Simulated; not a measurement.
System: Al.

Method: a formula put on the sites of a structure type, uncorrected energy per atom over the elements' standard states (H N O F Cl as gases), plane-wave PAW DFT, cell and atoms relaxed at 0 K and 0 GPa, spin start parallel or as listed, metals to 4 meV/atom. Level: PBE, no spin polarisation.

```csv
setting,value
wave cutoff,420 eV
```

The names give the starting types; a cell can relax into another structure.

Describe the result: the energy above the element's standard state of each starting structure type. The cases: C type; Ba type; S type; O type.

The lowest is S type, at 0.088 eV/atom; the next, O type, is 0.012 eV/atom higher.

```json
{"starting structure type": "C type", "energy above the element's standard state (eV/atom)": "0.368", "volume per atom (Å³)": "22.81", "final space group number": "194"}
{"starting structure type": "Ba type", "energy above the element's standard state (eV/atom)": "0.219", "volume per atom (Å³)": "18.77", "final space group number": "191"}
{"starting structure type": "S type", "energy above the element's standard state (eV/atom)": "0.088", "volume per atom (Å³)": "17.56", "final space group number": "167"}
{"starting structure type": "O type", "energy above the element's standard state (eV/atom)": "0.100", "volume per atom (Å³)": "17.73", "final space group number": "166"}
```

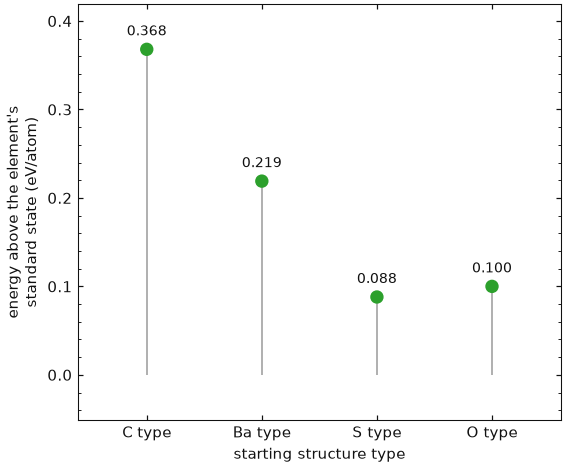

Run times: 4 timed runs behind this (PBE cell relaxation) took 28 s to 2.4 min of wall time each, on one thread (processor not recorded). The program was a development build.
